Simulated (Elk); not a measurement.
# Single-point calculation of Ta (part 2 of 2)

Ta (Im-3m, 2 atoms in the cell); DFT, LDA (Perdew-Wang), all-electron APW+lo, core hole, Dirac cores, scalar-relativistic bands, no spin polarisation (Elk 11.2.3 (patched build)); R·Gmax 7, 8×8×8 k-mesh. The structure was built on a prototype by a generator; it need not be a known phase. The run did not end well. It belongs to a series of runs on one base structure; here: hole of 1 electron in 4f5/2 of atom 1 (Ta).

Geometry of the input (Å; fractional positions):
```
3.3214  0.0000  0.0000
0.0000  3.3214  0.0000
0.0000  0.0000  3.3214
Ta 0.0000  0.0000  0.0000
Ta 0.5000  0.5000  0.5000
```

INFO.OUT, continued:
```
┌──────────────────────────────┐
│ Self-consistent loop started │
└──────────────────────────────┘

┌─────────────────┐
│ Loop number : 1 │
└─────────────────┘

Energies :
 Fermi                       :     0.26107087429868
 sum of occupied eigenvalues :     -19133.722933633
 electron kinetic            :      35042.516168064
 core electron kinetic       :      34807.578963195
 Coulomb                     :     -65660.409975883
 Coulomb potential           :     -53366.520286973
 nuclear-nuclear             :     -3089.8000706443
 electron-nuclear            :     -71845.989843241
 Hartree                     :      9275.3799380023
 Madelung                    :     -38977.149832396
 xc potential                :     -809.71881472404
 exchange                    :     -600.52366509130
 correlation                 :     -15.060705122530
 electron entropic           :    -0.12971172631676E-02
 total energy                :     -31233.479475150

Density of states at Fermi energy :    43.01333447
 (states/Hartree/unit cell)

Estimated indirect band gap :   0.3983277844E-02
 from k-point 18 to k-point 6
Estimated direct band gap   :   0.7048884398E-02
 at k-point 6

Charges :
 core                        :    119.0000000
 valence                     :    27.00000000
 interstitial                :    4.004259634
 muffin-tins (core leakage)
  species : 1 (Ta_h1)
   atom 1                    :    71.07318546     (  0.6705446831E-02)
  species : 2 (Ta)
   atom 1                    :    70.92255491     (  0.1557763353E-01)
 total in muffin-tins        :    141.9957404
 total calculated charge     :    145.9772843
 total charge                :    146.0000000
 error                       :   0.2271570187E-01

┌─────────────────┐
│ Loop number : 2 │
└─────────────────┘

Energies :
 Fermi                       :     0.26218373398829
 sum of occupied eigenvalues :     -19133.782670920
 electron kinetic            :      35042.585764037
 core electron kinetic       :      34807.802121889
 Coulomb                     :     -65660.686417456
 Coulomb potential           :     -53366.366900769
 nuclear-nuclear             :     -3089.8000706443
 electron-nuclear            :     -71846.698481351
 Hartree                     :      9275.8121345393
 Madelung                    :     -38977.502967072
 xc potential                :     -810.00153418820
 exchange                    :     -600.53584387643
 correlation                 :     -15.060946551417
 electron entropic           :    -0.12984844636097E-02
 total energy                :     -31233.698742332

Density of states at Fermi energy :    43.08873101
 (states/Hartree/unit cell)

Estimated indirect band gap :   0.3929628135E-02
 from k-point 18 to k-point 6
Estimated direct band gap   :   0.7053929214E-02
 at k-point 6

Charges :
 core                        :    119.0000000
 valence                     :    27.00000000
 interstitial                :    4.000815317
 muffin-tins (core leakage)
  species : 1 (Ta_h1)
   atom 1                    :    71.07468189     (  0.6680008347E-02)
  species : 2 (Ta)
   atom 1                    :    70.92450279     (  0.1550551828E-01)
 total in muffin-tins        :    141.9991847
 total calculated charge     :    145.9773821
 total charge                :    146.0000000
 error                       :   0.2261788724E-01

RMS change in Kohn-Sham potential (target) :   0.1032788781     (  0.1000000000E-05)
Absolute change in total energy (target)   :   0.2192671822     (  0.1000000000E-04)

[... loops left out ...]

┌───────────────────┐
│ Loop number : 119 │
└───────────────────┘

Energies :
 Fermi                       :     0.33980366376413
 sum of occupied eigenvalues :     -19009.064014353
 electron kinetic            :      35056.195823175
 core electron kinetic       :      34684.606800953
 Coulomb                     :     -65671.778469483
 Coulomb potential           :     -53238.768092261
 nuclear-nuclear             :     -3089.8000706443
 electron-nuclear            :     -71998.104148455
 Hartree                     :      9416.1257496167
 Madelung                    :     -39052.394423352
 xc potential                :     -826.49174526686
 exchange                    :     -604.01015683391
 correlation                 :     -15.159102428797
 electron entropic           :    -0.26693941881344E-01
 total energy                :     -31234.778599512

Density of states at Fermi energy :    949.6543922
 (states/Hartree/unit cell)

Estimated indirect band gap :   0.4357176718E-04
 from k-point 5 to k-point 7
Estimated direct band gap   :   0.4857606584E-03
 at k-point 5

Charges :
 core                        :    119.0000000
 valence                     :    27.00000000
 interstitial                :    2.664046025
 muffin-tins (core leakage)
  species : 1 (Ta_h1)
   atom 1                    :    72.63193594     (  0.1140227406    )
  species : 2 (Ta)
   atom 1                    :    70.70401804     (  0.1263446525    )
 total in muffin-tins        :    143.3359540
 total calculated charge     :    145.7591021
 total charge                :    146.0000000
 error                       :   0.2408978938

RMS change in Kohn-Sham potential (target) :   0.9786432206     (  0.1000000000E-05)
Absolute change in total energy (target)   :   0.3185235680     (  0.1000000000E-04)

┌───────────────────┐
│ Loop number : 120 │
└───────────────────┘

Reached self-consistent loops maximum

Energies :
 Fermi                       :     0.34065109871023
 sum of occupied eigenvalues :     -19009.021290307
 electron kinetic            :      35054.646056996
 core electron kinetic       :      34684.457870005
 Coulomb                     :     -65669.837546551
 Coulomb potential           :     -53239.548088715
 nuclear-nuclear             :     -3089.8000706443
 electron-nuclear            :     -71993.470578020
 Hartree                     :      9413.4331021140
 Madelung                    :     -39050.063502193
 xc potential                :     -824.11925858793
 exchange                    :     -603.92921845591
 correlation                 :     -15.157276969178
 electron entropic           :    -0.27657187867279E-01
 total energy                :     -31234.305642167

Density of states at Fermi energy :    968.3767769
 (states/Hartree/unit cell)

Estimated indirect band gap :   0.2210502354E-03
 from k-point 13 to k-point 21
Estimated direct band gap   :   0.4901798277E-03
 at k-point 3

Charges :
 core                        :    119.0000000
 valence                     :    27.00000000
 interstitial                :    2.682791056
 muffin-tins (core leakage)
  species : 1 (Ta_h1)
   atom 1                    :    70.43612062     (  0.1167790259    )
  species : 2 (Ta)
   atom 1                    :    72.88108832     (  0.1237172383    )
 total in muffin-tins        :    143.3172089
 total calculated charge     :    145.7589610
 total charge                :    146.0000000
 error                       :   0.2410390386

┌──────────────────────────────┐
│ Self-consistent loop stopped │
└──────────────────────────────┘

Warning : the lowest level lies among the core levels :   -1.720192784      0.3733393894

Warning : core states of species 1 leak from the muffin-tin :   0.1167790259

Warning : core states of species 2 leak from the muffin-tin :   0.1237172383

Wrote STATE.OUT
```

File EVALCORE.OUT:
```
Species :    1 (Ta_h1), atom :    1
 n =  1, l =  0, k =  1 :   -2469.127042
 n =  2, l =  0, k =  1 :   -422.8803304
 n =  2, l =  1, k =  1 :   -404.2056731
 n =  2, l =  1, k =  2 :   -357.5652334
 n =  3, l =  0, k =  1 :   -95.73779164
 n =  3, l =  1, k =  1 :   -87.42524659
 n =  3, l =  1, k =  2 :   -77.38331761
 n =  3, l =  2, k =  2 :   -63.31175727
 n =  3, l =  2, k =  3 :   -61.12163258
 n =  4, l =  0, k =  1 :   -18.39972464
 n =  4, l =  1, k =  1 :   -14.97748175
 n =  4, l =  1, k =  2 :   -12.67495075
 n =  4, l =  2, k =  2 :   -7.049893874
 n =  4, l =  2, k =  3 :   -6.630237707
 n =  4, l =  3, k =  3 :   0.3085199436
 n =  4, l =  3, k =  4 :   0.3733393894

Species :    2 (Ta), atom :    1
 n =  1, l =  0, k =  1 :   -2469.128482
 n =  2, l =  0, k =  1 :   -422.8812003
 n =  2, l =  1, k =  1 :   -404.2066674
 n =  2, l =  1, k =  2 :   -357.5661584
 n =  3, l =  0, k =  1 :   -95.73858634
 n =  3, l =  1, k =  1 :   -87.42600586
 n =  3, l =  1, k =  2 :   -77.38416122
 n =  3, l =  2, k =  2 :   -63.31245959
 n =  3, l =  2, k =  3 :   -61.12234853
 n =  4, l =  0, k =  1 :   -18.40235677
 n =  4, l =  1, k =  1 :   -14.98013677
 n =  4, l =  1, k =  2 :   -12.67775838
 n =  4, l =  2, k =  2 :   -7.052747266
 n =  4, l =  2, k =  3 :   -6.633134855
 n =  4, l =  3, k =  3 :   0.3055344049
 n =  4, l =  3, k =  4 :   0.3703364415
```

File LINENGY.OUT:
```
Species : 1 (Ta_h1), atom : 1
 APW functions :
  l = 0, energy derivative = 0 :   0.1500000000
  l = 1, energy derivative = 0 :   0.1500000000
  l = 2, energy derivative = 0 :   0.1500000000
  l = 3, energy derivative = 0 :   0.1500000000
  l = 4, energy derivative = 0 :   0.1500000000
  l = 5, energy derivative = 0 :   0.1500000000
  l = 6, energy derivative = 0 :   0.1500000000
  l = 7, energy derivative = 0 :   0.1500000000
  l = 8, energy derivative = 0 :   0.1500000000
 local-orbital functions :
  l.o. = 1, l = 0, energy derivative = 0 :   0.1500000000
  l.o. = 1, l = 0, energy derivative = 1 :   0.1500000000
  l.o. = 2, l = 1, energy derivative = 0 :   0.1500000000
  l.o. = 2, l = 1, energy derivative = 1 :   0.1500000000
  l.o. = 3, l = 2, energy derivative = 0 :   0.1500000000
  l.o. = 3, l = 2, energy derivative = 1 :   0.1500000000
  l.o. = 4, l = 3, energy derivative = 0 :   0.1500000000
  l.o. = 4, l = 3, energy derivative = 1 :   0.1500000000
  l.o. = 5, l = 0, energy derivative = 0 :   0.1500000000
  l.o. = 5, l = 0, energy derivative = 0 :   -1.711008562
  l.o. = 6, l = 1, energy derivative = 0 :   0.1500000000
  l.o. = 6, l = 1, energy derivative = 0 :  -0.5656233501

Species : 2 (Ta), atom : 1
 APW functions :
  l = 0, energy derivative = 0 :   0.1500000000
  l = 1, energy derivative = 0 :   0.1500000000
  l = 2, energy derivative = 0 :   0.1500000000
  l = 3, energy derivative = 0 :   0.1500000000
  l = 4, energy derivative = 0 :   0.1500000000
  l = 5, energy derivative = 0 :   0.1500000000
  l = 6, energy derivative = 0 :   0.1500000000
  l = 7, energy derivative = 0 :   0.1500000000
  l = 8, energy derivative = 0 :   0.1500000000
 local-orbital functions :
  l.o. = 1, l = 0, energy derivative = 0 :   0.1500000000
  l.o. = 1, l = 0, energy derivative = 1 :   0.1500000000
  l.o. = 2, l = 1, energy derivative = 0 :   0.1500000000
  l.o. = 2, l = 1, energy derivative = 1 :   0.1500000000
  l.o. = 3, l = 2, energy derivative = 0 :   0.1500000000
  l.o. = 3, l = 2, energy derivative = 1 :   0.1500000000
  l.o. = 4, l = 3, energy derivative = 0 :   0.1500000000
  l.o. = 4, l = 3, energy derivative = 1 :   0.1500000000
  l.o. = 5, l = 0, energy derivative = 0 :   0.1500000000
  l.o. = 5, l = 0, energy derivative = 0 :   -1.714405128
  l.o. = 6, l = 1, energy derivative = 0 :   0.1500000000
  l.o. = 6, l = 1, energy derivative = 0 :  -0.5687369551
```

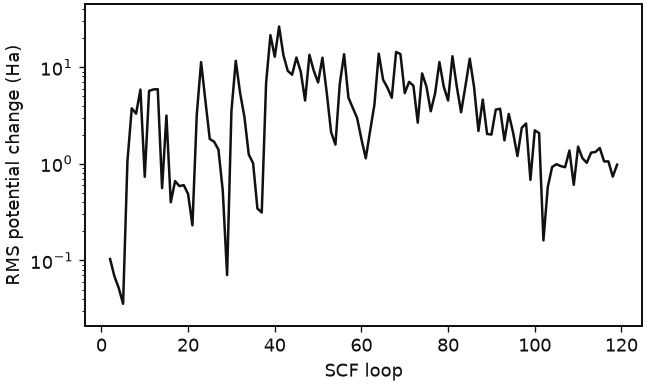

**Figure 1.** Convergence of the self-consistent field: RMS potential change against the SCF loop. The residual ends far above where it began (0.1 at the start, 1 at the end), so the iteration has run away.

Outcome:

- outcome: not converged
- space group (tolerance 0.01 Å): Im-3m (229)
- total energy: −31234.305642 hartree
- Fermi energy: 0.340651 hartree
- gap on the k-point mesh: none (states at the Fermi level)
- wall time: 69 s
- peak memory: 0.05 GiB

What went wrong:

The run did not converge. Its last values are not results. The program warns: total charge density incorrect (in several loops); could not find 2 linearisation energies (in several loops).

Hardware: one thread of Arm Neoverse V2. The host was shared with other jobs.
